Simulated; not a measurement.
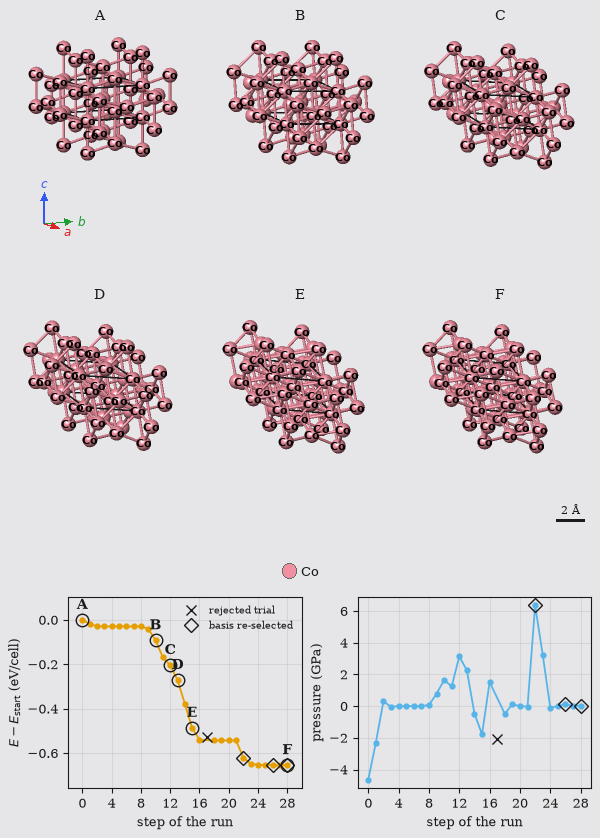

Frames of a relaxation of solid Co (a generated structure, set up in I4_1/amd), marked on the history of the run. A ball-and-stick model of the conventional cell (2 times the calculation's cell), seen slightly off an axis. Lengths and directions refer to the drawn axes.

Phase: beta-Sn type.

The calculation used an electronic-structure code, DFT, PBE, plane waves (420 eV) with PAW, scalar-relativistic.

Input file:
```yaml
crystal:
  lattice:
    - [-2.1999784191, 2.1999784191, 1.2011882168]
    - [2.1999784191, -2.1999784191, 1.2011882168]
    - [2.1999784191, 2.1999784191, -1.2011882168]
  atoms:
    - { symbol: Co, position: [0.0, 0.0, 0.0] }
    - { symbol: Co, position: [0.75, 0.25, 0.5] }
hamiltonian:
  xc: pbe
  pseudopotentials:
    kind: paw
    paw:
      Co: "pseudopotentials/Co.paw"
basis:
  ecutwfc: 420
  fft_grid_basis: typed
kpoints:
  mp_grid: { grid: [15, 15, 10], shift: [0, 0, 0] }
magnetization:
  spin_polarized: false
scf:
  occupations: { method: fermi_dirac, width: 0.1 }
relax:
  max_steps: 60
  f_tol: 0.01
  cell: {}
output:
  write_density: true
  write_potential: true
  elf: true
  volumetric_format: npy
```

Command:
```bash
dft run input.yaml --threads 1 --pin off --max-ram 3584MiB --backend cpu --events-out ev --progress --plain --runs-dir out
```

Question: Describe the path.

Answer: The largest moves relative to the cell, 0.083 Å, are those of Co1 and Co2. Co2 goes along [−1 1 0]. The drawn cell changes as follows: a = b 4.400 → 4.591 Å (+4.3 %), c 2.402 → 2.417 Å (+0.6 %), α 90.0° → 105.3°, β 90.0° → 105.3°, γ 90.0° → 107.4°; the volume changes by −6.4 %. Some distances before and after: Co1–Co1 3.335 → 2.434 Å, Co1–Co2 2.844 → 2.403 Å, Co1–Co2 (another image) 2.280 → 2.403 Å, Co1–Co2 (another image) 2.280 → 2.355 Å. New near contacts form: Co1–Co1 (3.34 → 2.43 Å), Co2–Co2 (3.34 → 2.43 Å). Among the angles between lasting bonds that change: Co2–Co1–Co2 94.0° → 62.2°, Co2–Co1–Co2 94.0° → 109.8°, Co1–Co1–Co2 105.3° → 90.0°. The space group (tolerance 0.01 Å) goes from I4_1/amd (No. 141) to Cmcm (No. 63). After 24 accepted moves (28 points after the start) the energy has fallen by 0.654 eV per cell of the calculation. The pressure goes from −4.64 to 0.01 GPa. The line search rejected the trial step at point 17 of the run, counted from 0. At 3 points the geometry stayed and the basis and grid were re-selected for the new cell (energy shift of 77.1 meV per cell of the calculation at most each time). The run took 14 min on 1 thread of Intel(R) Xeon(R) Platinum 8259CL CPU @ 2.50GHz (Skylake/Cascade Lake) (shared host), peak memory 0.74 GiB. Energy changes below include the shifts from bases selected anew. From step 0 to 10: Co atoms move most (0.04 Å), volume −3.7 %, energy −91.9 meV per cell of the calculation. From step 10 to 12: Co atoms move most (0.05 Å), volume −2.0 %, energy −0.112 eV per cell of the calculation. From step 12 to 13: Co atoms move most (0.02 Å), volume −0.3 %, energy −67.1 meV per cell of the calculation. From step 13 to 15: volume −1.8 %, energy −0.215 eV per cell of the calculation. From step 15 to 28: Co atoms move most (0.04 Å), volume +1.3 %, energy −0.168 eV per cell of the calculation.

| step | E − E(0), meV/atom | largest force component, eV/Å | pressure, GPa | volume, Å³/atom | note |
| --- | --- | --- | --- | --- | --- |
| 0 | 0.00 | 0.0000 | -4.64 | 11.627 |  |
| 1 | -8.90 | 0.0001 | -2.29 | 11.479 |  |
| 2 | -14.43 | 0.0002 | 0.31 | 11.339 |  |
| 3 | -14.51 | 0.0002 | -0.05 | 11.356 |  |
| 4 | -14.51 | 0.0003 | 0.01 | 11.353 |  |
| 5 | -14.51 | 0.0004 | 0.00 | 11.353 |  |
| 6 | -14.51 | 0.0005 | 0.01 | 11.353 |  |
| 7 | -14.51 | 0.0008 | 0.01 | 11.353 |  |
| 8 | -14.60 | 0.0049 | 0.08 | 11.349 |  |
| 9 | -19.82 | 0.0696 | 0.78 | 11.299 |  |
| 10 | -45.94 | 0.1665 | 1.65 | 11.192 |  |
| 11 | -83.96 | 0.1814 | 1.25 | 11.110 |  |
| 12 | -101.72 | 0.1323 | 3.14 | 10.973 |  |
| 13 | -135.28 | 0.1948 | 2.26 | 10.941 |  |
| 14 | -188.41 | 0.4316 | -0.48 | 10.919 |  |
| 15 | -242.98 | 0.5151 | -1.77 | 10.746 |  |
| 16 | -269.72 | 0.1875 | 1.52 | 10.589 |  |
| 17 | -263.78 | 0.3324 | -2.06 | 10.683 | rejected |
| 18 | -271.32 | 0.0073 | -0.48 | 10.637 |  |
| 19 | -271.38 | 0.0016 | 0.12 | 10.615 |  |
| 20 | -271.38 | 0.0005 | 0.00 | 10.616 |  |
| 21 | -271.38 | 0.0001 | -0.02 | 10.618 |  |
| 22 | -309.91 | 0.0152 | 6.36 | 10.618 | same geometry, new basis |
| 23 | -323.22 | 0.0126 | 3.25 | 10.739 |  |
| 24 | -326.39 | 0.0027 | -0.10 | 10.880 |  |
| 25 | -326.53 | 0.0006 | 0.00 | 10.876 |  |
| 26 | -327.08 | 0.0009 | 0.14 | 10.876 | same geometry, new basis |
| 27 | -327.09 | 0.0001 | 0.01 | 10.882 |  |
| 28 | -327.10 | 0.0001 | 0.01 | 10.882 | same geometry, new basis |
